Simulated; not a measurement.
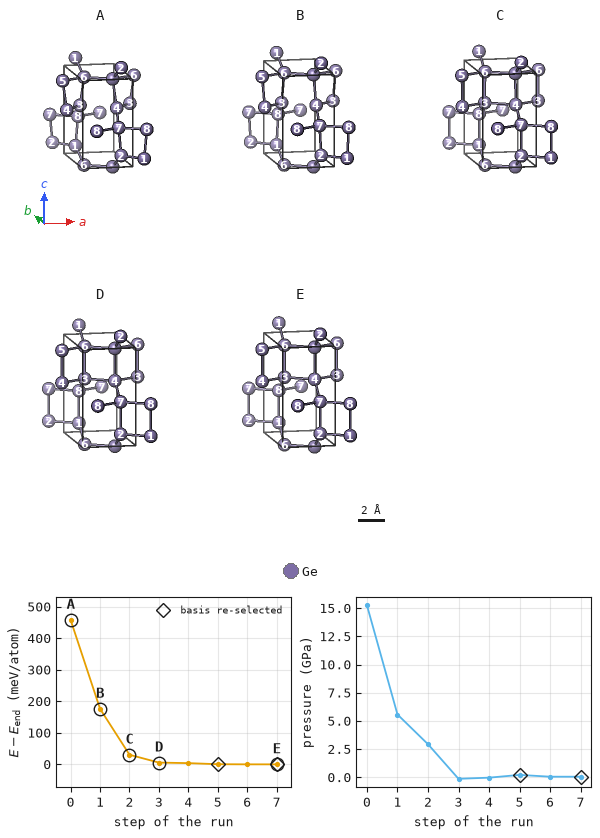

Frames of a relaxation of solid Ge (a generated structure, set up in Pnc2) (coarse preliminary run), marked on the history of the run. Style: ball-and-stick. Shown: the cell of the calculation, slightly off an axis.

Level of theory: DFT PBE, scalar-relativistic, plane waves, PAW. (plane-wave cutoff 420 eV; k-point mesh 4 × 4 × 4; occupations gaussian; smearing width 0.1 eV; no spin polarisation; cell and atoms relaxed; force threshold 0.04 eV/Å; at most 70 steps)

What happens along the run?

Answer. The largest moves relative to the cell, 0.35 Å, are those of Ge1, Ge2, Ge3 and Ge4. Ge1 goes roughly along [2 1 0]. Cell: a 3.982 → 4.183 Å (+5.0 %), b 6.838 → 6.883 Å (+0.7 %), c 6.956 → 7.875 Å (+13.2 %). Volume +19.7 %. Among the contacts that change: Ge1–Ge2 3.095 → 2.516 Å, Ge1–Ge8 2.297 → 2.536 Å, Ge1–Ge2 (another image) 2.284 → 2.516 Å, Ge5–Ge6 2.324 → 2.516 Å. New near contacts form: Ge1–Ge2 (3.09 → 2.52 Å), Ge3–Ge4 (3.09 → 2.52 Å). Bond angles that change, for instance: Ge4–Ge3–Ge8 136.4° → 117.3°, Ge2–Ge7–Ge4 114.1° → 124.4°, Ge2–Ge7–Ge8 99.3° → 90.0°. The space group (tolerance 0.01 Å) goes from Pnc2 (No. 30) to Imma (No. 74). Over 5 accepted moves (7 points after the start) the energy falls by 458 meV per atom. The largest force component goes from 1.3 to 0.025 eV/Å. Pressure: 15.25 GPa at the start and 0.06 GPa at the end. The SCF was repeated twice at an unchanged geometry on a basis and grid sized afresh for the cell, which shifted the energy by 3.4 meV per atom at most. Cost: 3.9 min on 1 thread of Arm Neoverse V2 (shared host), peak memory 0.58 GiB. Energy changes below include the shifts from bases selected anew. From step 0 to 1: Ge atoms move most (0.13 Å), volume +10.1 %, energy −282 meV per atom. From step 1 to 2: Ge atoms move most (0.21 Å), volume +2.0 %, energy −146 meV per atom. From step 2 to 3: Ge atoms move most (0.04 Å), volume +5.8 %, energy −24.9 meV per atom. From step 3 to 7: Ge atoms move most (0.04 Å), volume +0.7 %, energy −5.6 meV per atom.

```tsv
step	E − E(0), meV/atom	largest force component, eV/Å	pressure, GPa	volume, Å³/atom	note
0	0.00	1.3112	15.25	23.674	
1	-282.11	1.5741	5.57	26.069	
2	-427.85	0.4652	2.94	26.591	
3	-452.71	0.2030	-0.13	28.130	
4	-454.43	0.0263	-0.03	28.169	
5	-457.85	0.0236	0.22	28.169	same geometry, new basis
6	-458.28	0.0249	0.06	28.340	
7	-458.30	0.0249	0.06	28.340	same geometry, new basis
```

Limits of the set-up: the k-point mesh may be coarse for a cell with partly filled bands.
